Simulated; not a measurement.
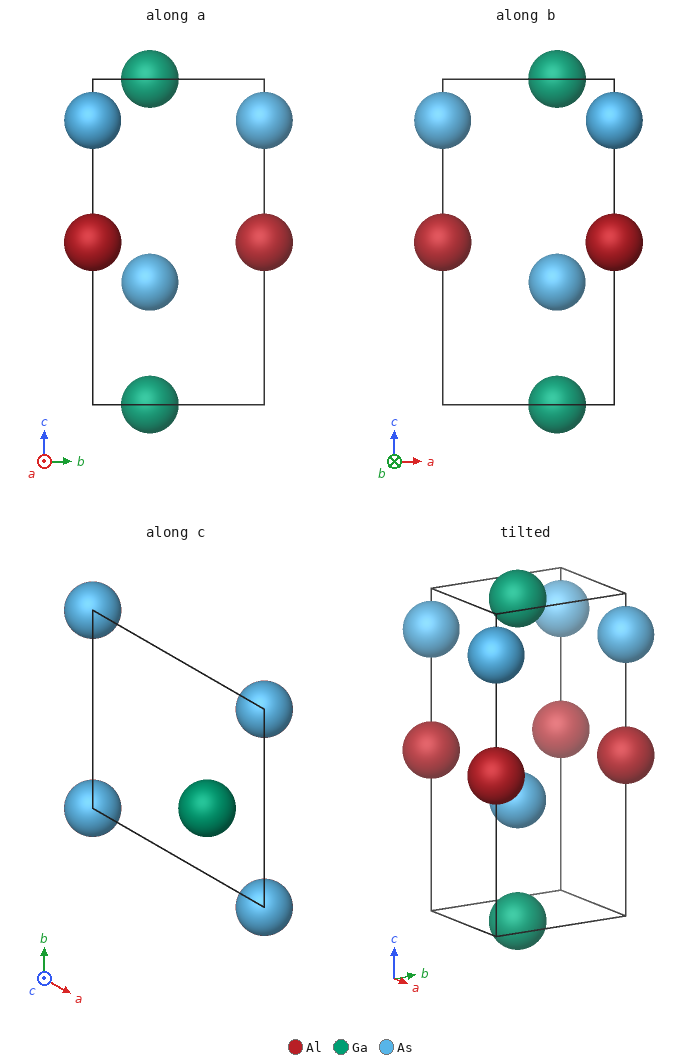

The crystal in a spheres-only representation, seen along the a axis, along the b axis, along the c axis and slightly off an axis. One conventional unit cell is framed, with atoms on its boundary repeated.

Lattice parameters: a = 4.178 Å, b = 4.178 Å, c = 6.867 Å, α = 90.00°, β = 90.00°, γ = 120.00°. Put a along x and b in the xy plane.

> Give the structure in the form of a POSCAR file, with free fractional coordinates to two decimals.

```
Al Ga As
1.0
     4.178    0.000    0.000
    -2.089    3.619    0.000
     0.000    0.000    6.867
Al Ga As
1 1 2
Direct
  0.00 0.00 0.50
  0.6667 0.3333 0.00
  0.6667 0.3333 0.38
  0.00 0.00 0.87
```

The structure comes from a structure type filled with these elements by a generator (whether the compound takes this form wasn't checked). It was relaxed at fixed volume with DFT PBE, scalar-relativistic, plane waves, PAW.

At this level of theory the cell isn't at rest (stretched, at -5 GPa), so its distances can differ from those at equilibrium, the more so the softer the solid.

Timing: the PBE fixed-volume relaxation behind this (4 atoms in its input) took 41 s (wall time) on one thread of Intel Xeon Platinum 8488C (Sapphire Rapids), with a peak memory of 0.53 GiB. The host was shared, and the program was a development build.
